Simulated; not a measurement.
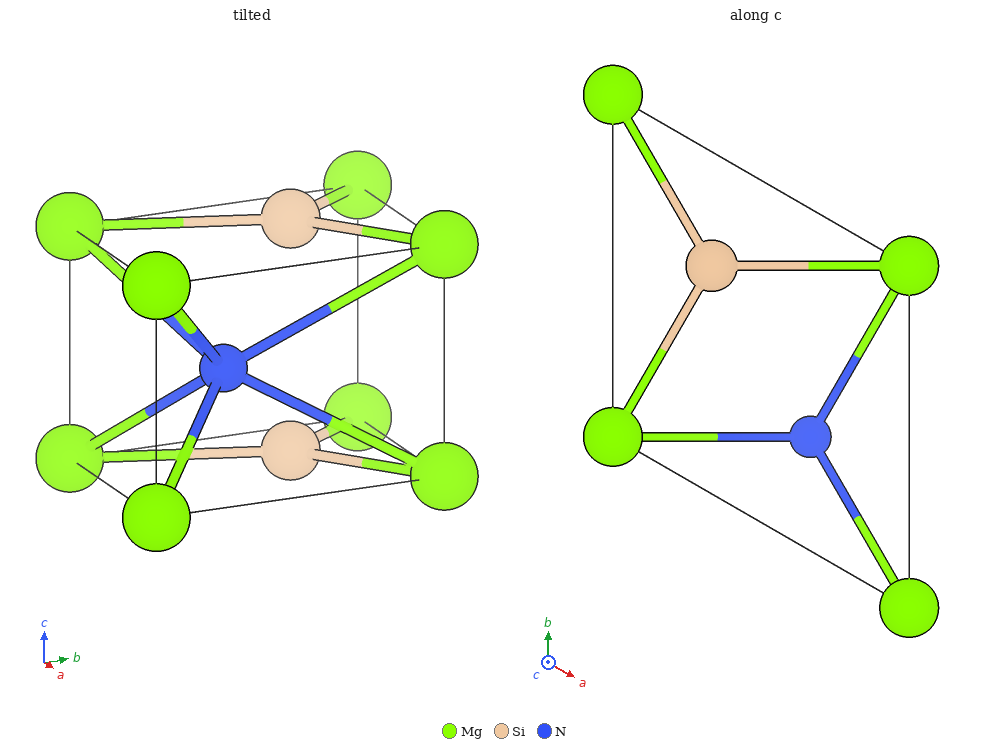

Ball-and-stick representation of a periodic structure, projected slightly off an axis and along the c axis. The frame is the conventional unit cell; atoms at its boundary are shown with their periodic copies. Cell: a = 4.38 Å, b = 4.38 Å, c = 2.62 Å, α = 90.00°, β = 90.00°, γ = 120.00°.

The initial geometry was a structure type filled with these elements by a generator (whether the compound takes this form wasn't checked). Earlier steps of the study may have refined or changed the cell and positions. The program was used for an electronic-structure calculation on it.

### Caption:

The structure is one of MgSiN. It is primitive hexagonal, space group P-6m2 (No. 187). There are 3 atoms in the cell: 1 Mg, 1 Si, 1 N. Each Si atom is coordinated by three Mg in a trigonal planar arrangement at about 2.5 Å. Each N has six Mg at about 2.8 Å. The bonds build a three-dimensional framework.

Setup: DFT PBE, scalar-relativistic, plane waves, PAW; wavefunction cutoff 420 eV, a 12×12×16 sampling of the Brillouin zone, Gaussian smearing of 0.1 eV, no spin polarisation.

### What is the band gap, if any?

No gap: in this calculation bands cross the Fermi level.

### List the Bader charges.

Mg +1.37 e; Si -0.41 e; N -0.97 e.

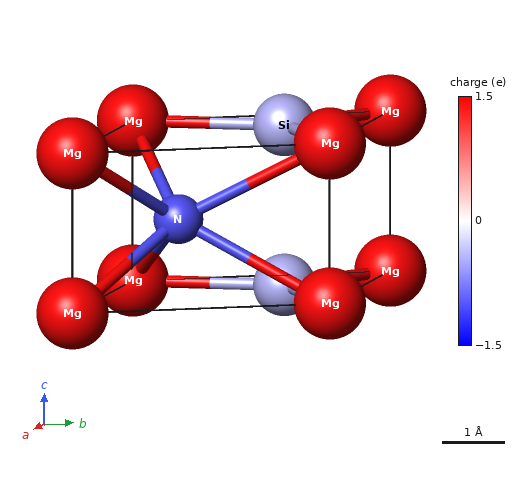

The atoms coloured by those charges. The run's cell of 3 atoms is drawn.

### Can this geometry be taken as optimised?

Yes. All forces vanish to within 0.01 eV/Å. The pressure is 0.0 GPa, close to zero.

Time and hardware: the PBE single point behind this (3 atoms in its input) took 75 s of wall time on one thread of Intel Xeon Platinum 8259CL (Skylake/Cascade Lake), with a peak memory of 0.49 GiB. Launch command: `dft run input.yaml --threads 1 --pin off --max-ram 2560MiB --backend cpu --events-out ev --progress --plain --runs-dir out`. The host was shared, so the time is rough. The program was a development build.
